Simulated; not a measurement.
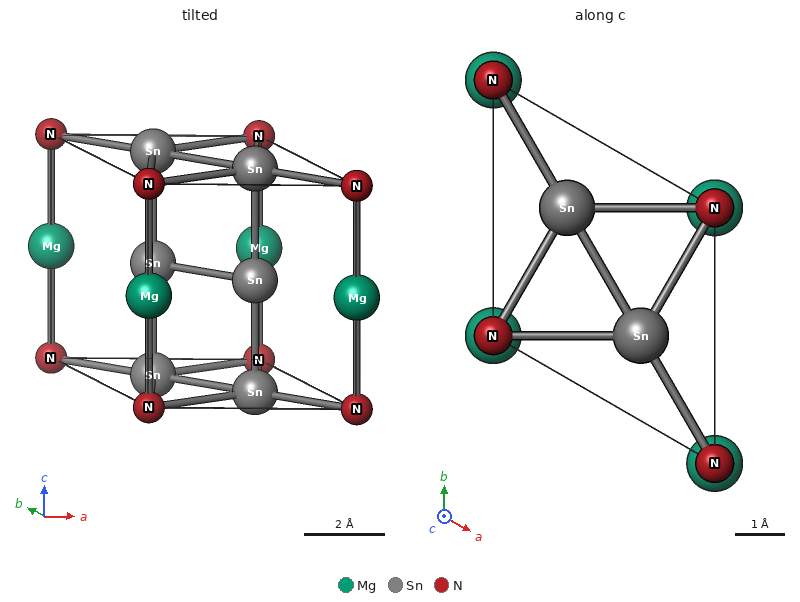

An orthographic ball-and-stick view of the structure, slightly off an axis and along the c axis. The wireframe shows the conventional unit cell. Cell: a = 5.26 Å, b = 5.26 Å, c = 5.87 Å, α = 90.00°, β = 90.00°, γ = 120.00°.

Origin of the cell: a random cell made by a generator, so it need not be a real form of the compound. Earlier steps of the study, as a rule a relaxation of our own, may have changed the cell and positions, so they can lie some per cent off the listed ones. The program was used for an electronic-structure calculation on it.

Question: Describe the crystal.

Answer: The structure is one of MgSn$_{4}$N. Symmetry: P6/mmm (No. 191), primitive hexagonal lattice. Counting shared atoms by their share gives 1 Mg, 4 Sn, 1 N, or 6 atoms.

Calculation details: DFT PBE, scalar-relativistic, plane waves, PAW; a 420 eV plane-wave basis, k-points on a 12×12×8 grid, Gaussian smearing of 0.1 eV, no spin polarisation.

Question: What is the band gap, if any?

Answer: No gap: in this calculation bands cross the Fermi level.

Question: What net charge does each kind of atom have (Bader)?

Answer: Mg +1.44 e; Sn -0.47 to +0.31 e; N -1.11 e.

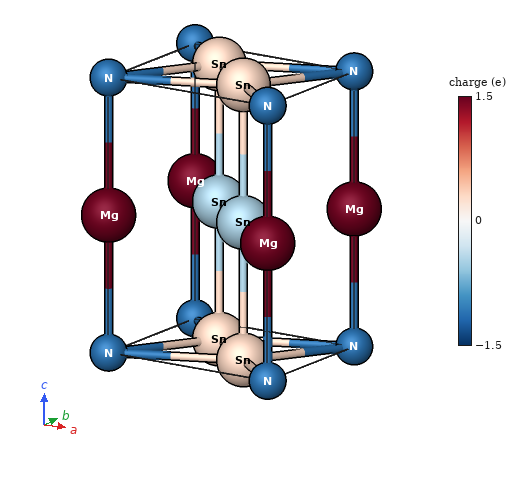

The atoms coloured by those charges. The run's cell of 6 atoms is drawn.

Question: Do the forces and the stress vanish for this geometry?

Answer: Yes. All forces vanish to within 0.01 eV/Å. The pressure is 0.0 GPa, close to zero.

Run time: the PBE single point behind this (6 atoms in its input) needed 4.5 min on one thread of Intel Xeon at 2.5 GHz (Skylake/Cascade Lake), with a peak memory of 0.97 GiB. Launch command: `dft run input.yaml --threads 1 --pin off --max-ram 2560MiB --backend cpu --events-out ev --progress --plain --runs-dir out`. The host was shared with other jobs. The program was a development build.
